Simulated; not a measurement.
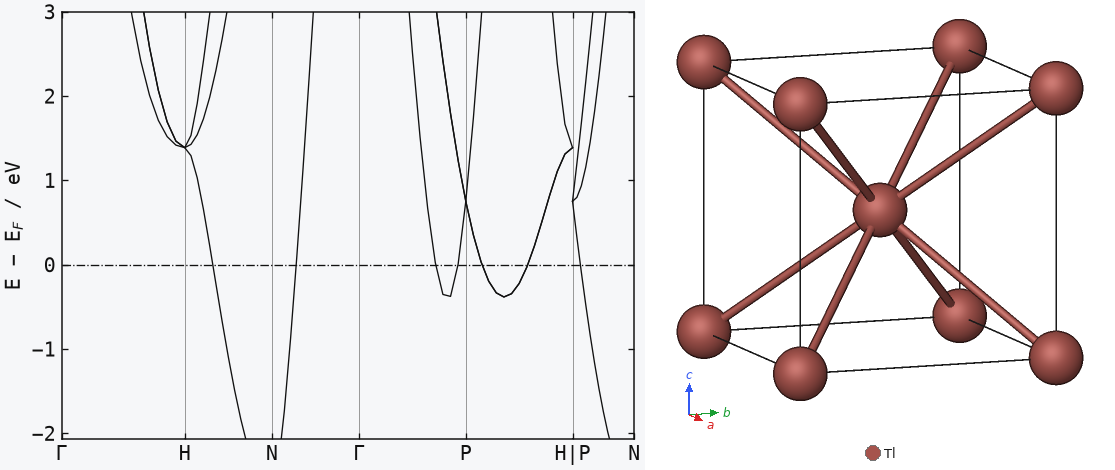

Band structure of Tl, space group Im-3m, 1 atom in the cell, bcc type, beside the structure. Computed with an electronic-structure code: DFT r2SCAN, scalar-relativistic, plane waves, PAW, no spin polarisation, 14×14×14 k mesh, 600 eV cutoff, Gaussian smearing of 0.05 eV. Energies are counted from the Fermi level.

A metal: 2 bands cross the Fermi level along this path. Bands cross the Fermi level on H–N, N–Γ, Γ–P, P–H and P–N, and not on Γ–H.

Spin-orbit coupling is left out, which matters for Tl.

The r2SCAN single point behind this took 7.2 s of wall time on 2 threads (processor not recorded). The program was a development build.
